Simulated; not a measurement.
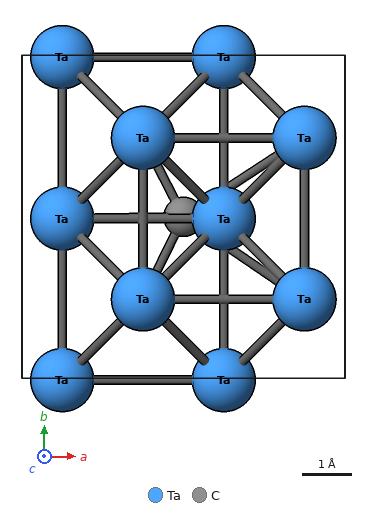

Starting structure of a defect cell of composition Ta$_{16}$C. Style: ball-and-stick. Shown: the cell of the calculation (origin shifted), along the c axis.

It is an interstitial C in bcc Ta. The run was meant to prepare an end point of a later path (interstitial hop) calculation, from a guessed geometry; whether the relaxed structure still is that end point isn't judged here.

These are results of an electronic-structure code, DFT PBE, scalar-relativistic, plane waves, PAW, not measurements.

Input
```yaml
crystal:
  lattice:
    - [6.62, 0.0, 0.0]
    - [0.0, 6.62, 0.0]
    - [0.0, 0.0, 6.62]
  atoms:
    - { symbol: Ta, position: [0.0, 0.0, 0.0] }
    - { symbol: Ta, position: [0.5, 0.0, 0.0] }
    - { symbol: Ta, position: [0.0, 0.5, 0.0] }
    - { symbol: Ta, position: [0.0, 0.0, 0.5] }
    - { symbol: Ta, position: [0.25, 0.25, 0.25] }
    - { symbol: Ta, position: [0.5, 0.5, 0.0] }
    - { symbol: Ta, position: [0.5, 0.0, 0.5] }
    - { symbol: Ta, position: [0.75, 0.25, 0.25] }
    - { symbol: Ta, position: [0.0, 0.5, 0.5] }
    - { symbol: Ta, position: [0.25, 0.75, 0.25] }
    - { symbol: Ta, position: [0.25, 0.25, 0.75] }
    - { symbol: Ta, position: [0.5, 0.5, 0.5] }
    - { symbol: Ta, position: [0.75, 0.75, 0.25] }
    - { symbol: Ta, position: [0.75, 0.25, 0.75] }
    - { symbol: Ta, position: [0.25, 0.75, 0.75] }
    - { symbol: Ta, position: [0.75, 0.75, 0.75] }
    - { symbol: C, position: [0.12537335, 0.75552982, -0.00122809] }
basis:
  ecutwfc: 420.0
kpoints:
  mp_grid: { grid: [3, 3, 3] }
hamiltonian:
  xc: pbe
scf:
  occupations: { method: fermi_dirac, width: 0.15 }
  lower_state_search: "off"
relax:
  f_tol: 0.03
  max_steps: 60
  adjacent_minimum: "off"
output:
  write_density: true
  write_potential: true
  elf: true
  volumetric_format: npy
```

Run as
```bash
dft run input.yaml --threads 4 --pin off --max-ram 10240MiB --backend cpu --events-out ev --progress --plain --runs-dir out
```

Q: What does the optimiser find from here?

A: The largest move is that of C17, 0.78 Å along +a. By element the largest moves are C 0.78 Å, Ta 0.32 Å. The cell doesn't change. Near-neighbour distances that change, for instance: Ta6–C17 3.002 → 2.259 Å, Ta16–C17 2.981 → 3.703 Å, Ta13–C17 2.990 → 3.703 Å, Ta2–C17 2.961 → 2.259 Å. Bond angles that change, for instance: Ta10–C17–Ta15 127.0° → 180.0°, Ta1–C17–Ta3 126.7° → 90.0°, Ta2–C17–Ta3 149.3° → 180.0°. Over 8 accepted moves (9 points after the start) the energy falls by 3.349 eV per cell of the calculation. Largest force component: 6.8 eV/Å at the start, 0.0081 eV/Å at the end. 1 step only repeated the SCF at the same geometry.

Final geometry:

```
CELL_PARAMETERS angstrom
6.62000 0.00000 0.00000
0.00000 6.62000 0.00000
0.00000 0.00000 6.62000
ATOMIC_POSITIONS crystal
Ta 0.00142 0.99158 0.99993
Ta 0.48394 0.99160 0.99993
Ta 0.00142 0.50908 0.99993
Ta 0.98030 0.01266 0.49993
Ta 0.24266 0.25033 0.25082
Ta 0.48395 0.50905 0.99993
Ta 0.50501 0.01271 0.49993
Ta 0.74267 0.25032 0.24187
Ta 0.98030 0.48798 0.49993
Ta 0.24268 0.75032 0.29816
Ta 0.24267 0.25033 0.74904
Ta 0.50502 0.48794 0.49993
Ta 0.74265 0.75032 0.25078
Ta 0.74267 0.25032 0.75798
Ta 0.24268 0.75032 0.70170
Ta 0.74265 0.75032 0.74908
C 0.24269 0.75032 0.99993
```

After the run, drawn alike:

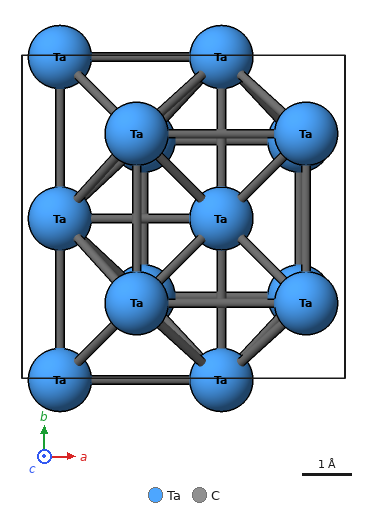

Limits of the set-up: the periodic images lie only 6.6 Å apart, so the values are limited by the cell's size.

The PBE relaxation behind this (17 atoms in its input) took 90 s (wall time) on 4 threads of AMD EPYC 9R14 (Zen 4), with a peak memory of 1.4 GiB. The host was shared with other jobs. The program was a development build.
